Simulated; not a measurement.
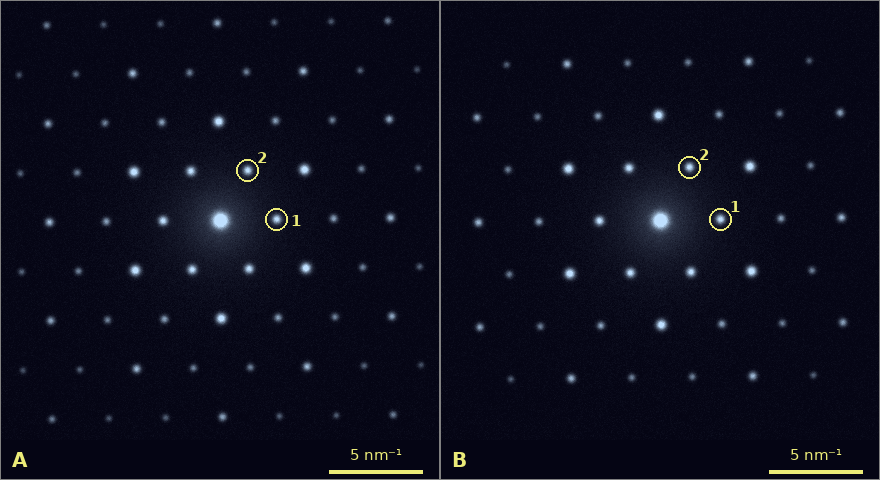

Kinematic electron diffraction patterns (200 kV, B = 0.5 Å², same scale) along [001] of the run's own cell, for the start and the end of one relaxation of NiTe with DFT PBE, scalar-relativistic, plane waves, PAW. k mesh 12×12×6. The start is a generated model structure, and the relaxation ends in the nearest stationary point of its symmetry, not necessarily the ground state. Spot 1 is 0 -1 0 and spot 2 is 1 -1 0 in both.

Start structure:

```yaml
crystal:
  lattice:
    - [3.76045, 0.00000, 0.00000]
    - [-1.88023, 3.25665, 0.00000]
    - [0.00000, 0.00000, 6.11752]
  atoms:
    - { symbol: Ni, position: [0.00000, 0.00000, 0.00000] }
    - { symbol: Te, position: [0.66667, 0.33333, 0.25000] }
    - { symbol: Ni, position: [0.33333, 0.66667, 0.50000] }
    - { symbol: Te, position: [0.66667, 0.33333, 0.75000] }
```

> Which pattern belongs to the start structure, and which to the relaxed one?

A is the start: its cell gives d(1) = 3.257 Å, d(2) = 3.257 Å and an angle of 60.0°. B is the relaxed structure, with d(1) = 3.060 Å (-6.0 %), d(2) = 3.060 Å (-6.0 %) and 60.0°.

> What did the relaxation do to the structure and the energy?

The volume changed by +1.3 % to 18.97 Å³ an atom; the fractional coordinates hardly changed; the space group stayed P6_3/mmc (No. 194); the free energy fell by 75 meV an atom. Relaxed cell: a = 3.533 Å, b = 3.533 Å, c = 7.019 Å, α = 90.00°, β = 90.00°, γ = 120.00°.

Cost: the PBE cell relaxation behind this (4 atoms in its input) took 79 s on 2 threads of Intel Xeon Platinum 8375C (Ice Lake), with a peak memory of 0.54 GiB. Launch command: `dft run input.yaml --threads 2 --pin off --max-ram 4096MiB --backend cpu --events-out ev --progress --plain --runs-dir out`. The host was shared, and the program was a development build.
